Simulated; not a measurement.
FePt

Input file:

```
crystal:
  lattice:
    - [7.64, 0.0, 0.0]
    - [0.0, 7.64, 0.0]
    - [0.0, 0.0, 7.64]
  atoms:
    - { symbol: Pt, position: [0.0, 0.0, 0.0], spin: 0.4 }
    - { symbol: Pt, position: [0.0, 0.25, 0.25], spin: 0.4 }
    - { symbol: Pt, position: [0.25, 0.0, 0.25], spin: 0.4 }
    - { symbol: Pt, position: [0.25, 0.25, 0.0], spin: 0.4 }
    - { symbol: Fe, position: [0.0, 0.0, 0.5], spin: 2.9 }
    - { symbol: Pt, position: [0.0, 0.25, 0.75], spin: 0.4 }
    - { symbol: Fe, position: [0.25, 0.0, 0.75], spin: 2.9 }
    - { symbol: Fe, position: [0.25, 0.25, 0.5], spin: 2.9 }
    - { symbol: Fe, position: [0.0, 0.5, 0.0], spin: 2.9 }
    - { symbol: Fe, position: [0.0, 0.75, 0.25], spin: 2.9 }
    - { symbol: Fe, position: [0.25, 0.5, 0.25], spin: 2.9 }
    - { symbol: Fe, position: [0.25, 0.75, 0.0], spin: 2.9 }
    - { symbol: Fe, position: [0.0, 0.5, 0.5], spin: 2.9 }
    - { symbol: Fe, position: [0.0, 0.75, 0.75], spin: 2.9 }
    - { symbol: Pt, position: [0.25, 0.5, 0.75], spin: 0.4 }
    - { symbol: Fe, position: [0.25, 0.75, 0.5], spin: 2.9 }
    - { symbol: Pt, position: [0.5, 0.0, 0.0], spin: 0.4 }
    - { symbol: Pt, position: [0.5, 0.25, 0.25], spin: 0.4 }
    - { symbol: Pt, position: [0.75, 0.0, 0.25], spin: 0.4 }
    - { symbol: Pt, position: [0.75, 0.25, 0.0], spin: 0.4 }
    - { symbol: Pt, position: [0.5, 0.0, 0.5], spin: 0.4 }
    - { symbol: Pt, position: [0.5, 0.25, 0.75], spin: 0.4 }
    - { symbol: Fe, position: [0.75, 0.0, 0.75], spin: 2.9 }
    - { symbol: Fe, position: [0.75, 0.25, 0.5], spin: 2.9 }
    - { symbol: Fe, position: [0.5, 0.5, 0.0], spin: 2.9 }
    - { symbol: Fe, position: [0.5, 0.75, 0.25], spin: 2.9 }
    - { symbol: Fe, position: [0.75, 0.5, 0.25], spin: 2.9 }
    - { symbol: Pt, position: [0.75, 0.75, 0.0], spin: 0.4 }
    - { symbol: Pt, position: [0.5, 0.5, 0.5], spin: 0.4 }
    - { symbol: Fe, position: [0.5, 0.75, 0.75], spin: 2.9 }
    - { symbol: Pt, position: [0.75, 0.5, 0.75], spin: 0.4 }
    - { symbol: Pt, position: [0.75, 0.75, 0.5], spin: 0.4 }
magnetization:
  spin_polarized: true
scf:
  occupations: { method: methfessel_paxton, width: 0.1 }
output:
  forces: true
  stress: true
  eigenvalues: true
  populations: true
  write_density: true
  write_potential: true
  elf: true
  volumetric_format: npy
hamiltonian:
  xc: pbesol
kpoints:
  mp_grid: { grid: [4, 4, 4] }
relax:
  f_tol: 0.03
  adjacent_minimum: "off"
  max_steps: 30
  cell: { stress_tol: 0.1, fix: [shape] }
```

Command:

```sh
dft run input.yaml --threads 8 --pin off --max-ram 30720MiB --backend cpu --events-out ev --progress --plain --runs-dir out
```

Below, planes, directions and counts refer to the conventional cell (a = 7.55 Å, b = 7.55 Å, c = 7.55 Å, α = 90.00°, β = 90.00°, γ = 90.00°).

The fields are those of the run's last geometry, not of the input's.

Space group P1; a generated structure, not necessarily the stable one; spin-polarised.

Level of theory: DFT PBEsol, scalar-relativistic, plane waves, PAW.

Core electrons are frozen (PAW), and the valence fields are smoothed inside the atomic spheres.

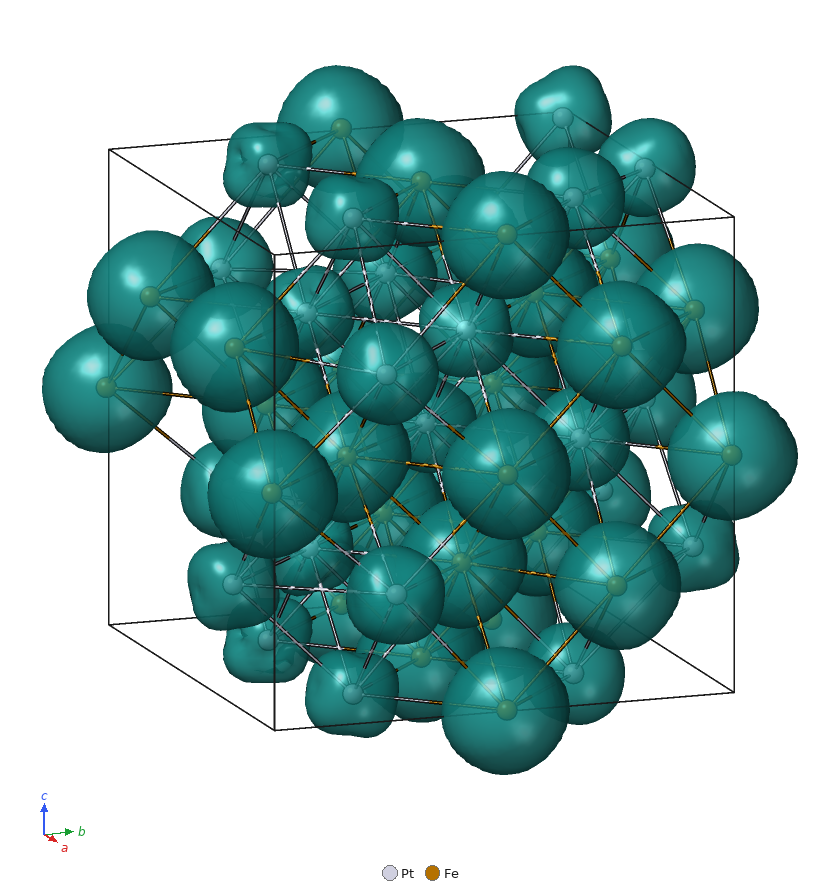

Figure 1. Isosurface of the spin density at +0.08 e/Å³ (teal), seen slightly off an axis. Sticks mark near contacts.

**Describe the spin distribution.**

The largest spin moments sit on Fe: +2.8 μB (×16) in one cell of 32 atoms, with smaller moments on other sites: Pt (up to +0.39 μB): parallel moments (a ferromagnetic arrangement) in this solution. The cell of the calculation (32 atoms) carries 50.0 μB of net spin moment.

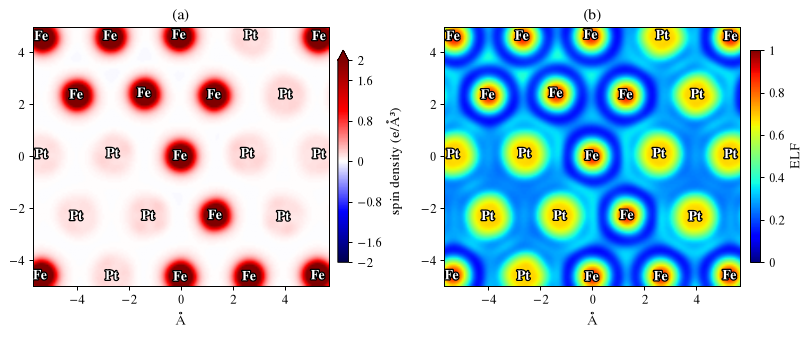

Figure 2. (a) spin density; (b) electron localisation function on the (111) plane of the conventional cell.

**Interpret the plot.**

- The plane passes through Pt and Fe nuclei.
- Fe–Fe (2.55 Å): the ELF is about 0.25 at the midpoint: no localised pair shows between them.
- Pt–Pt (2.64 Å): the ELF is about 0.35 at the midpoint: no localised pair shows between them.
- Fe–Pt (2.58 Å): the ELF is about 0.35 at the midpoint.
- Fe–Pt (2.60 Å): the ELF is about 0.35 at the midpoint.
- Fe–Fe (2.62 Å): the ELF is about 0.25 at the midpoint: no localised pair shows between them.
- The features right at Pt and Fe lie inside the PAW spheres, where the map follows smoothed inner orbitals and isn't to be read closely.

**Metal or insulator at this level of theory?**

It is metallic or semimetallic at this level of theory: no gap opens.

The PBEsol cell relaxation behind this (32 atoms in its input) took 36 min of wall time on 8 threads of Intel Xeon Platinum 8259CL (Skylake/Cascade Lake), with a peak memory of 11 GiB. The host was shared, and the program was a development build.
